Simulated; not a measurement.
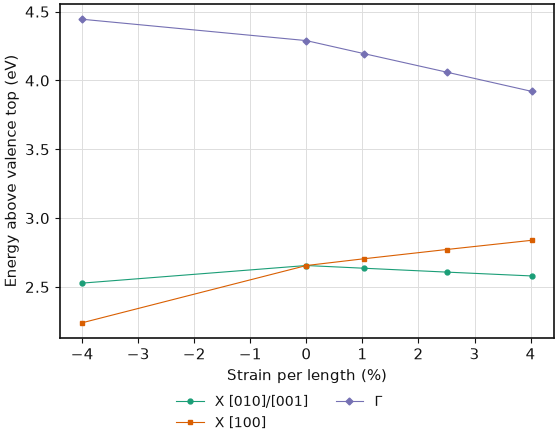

Lowest conduction level at each named k point, counted from the valence-band top at Γ.

System: zincblende BeSe, space group F-43m (No. 216), 2 atoms in the primitive cell, relaxed with r2SCAN; unstrained, cubic a = 5.162 Å. The cell is strained along x with the other two lengths held; symmetry fixes the atoms. Points keep the names of the unstrained cell; those that the strain makes unlike carry their directions on the cubic axes x, y, z. PBE, built-in PAW set, no spin polarisation, no spin-orbit coupling, 8×8×8 k mesh, 420 eV cutoff.

> How does the strain split the X points of the conduction band?

Unstrained, the X points are equivalent. At +4.02 % the lowest conduction level is 2.58 eV at X [010]/[001] and 2.84 eV at X [100] above the valence top, a splitting of 0.26 eV, or 64 meV for each 1 % of strain on average.

The values:
| strain | X [010]/[001] (eV) | X [100] (eV) | Γ (eV) |
| --- | --- | --- | --- |
| −4 % | 2.53 | 2.24 | 4.44 |
| 0 % | 2.66 | 2.66 | 4.29 |
| +1.03 % | 2.64 | 2.71 | 4.20 |
| +2.5 % | 2.61 | 2.77 | 4.06 |
| +4.02 % | 2.58 | 2.84 | 3.92 |

The strain splits the threefold valence top at Γ, and levels count from its highest part. Spin-orbit coupling is left out, which matters for Se. LDA, GGA and most meta-GGA functionals understate gaps.

Timing: 5 timed runs behind this (PBE single point; inputs of 2 atoms) took 0.36 to 1.7 s of wall time each (median 1 s), on 2 to 4 threads of Arm Neoverse N1 or Arm Neoverse V1 (where recorded). Launch command of the longest: `dft run input.yaml --threads 4 --pin off --max-ram 3686MiB --backend cpu --events-out ev --progress --plain --runs-dir out`. Some hosts were shared, and the program was a development build.
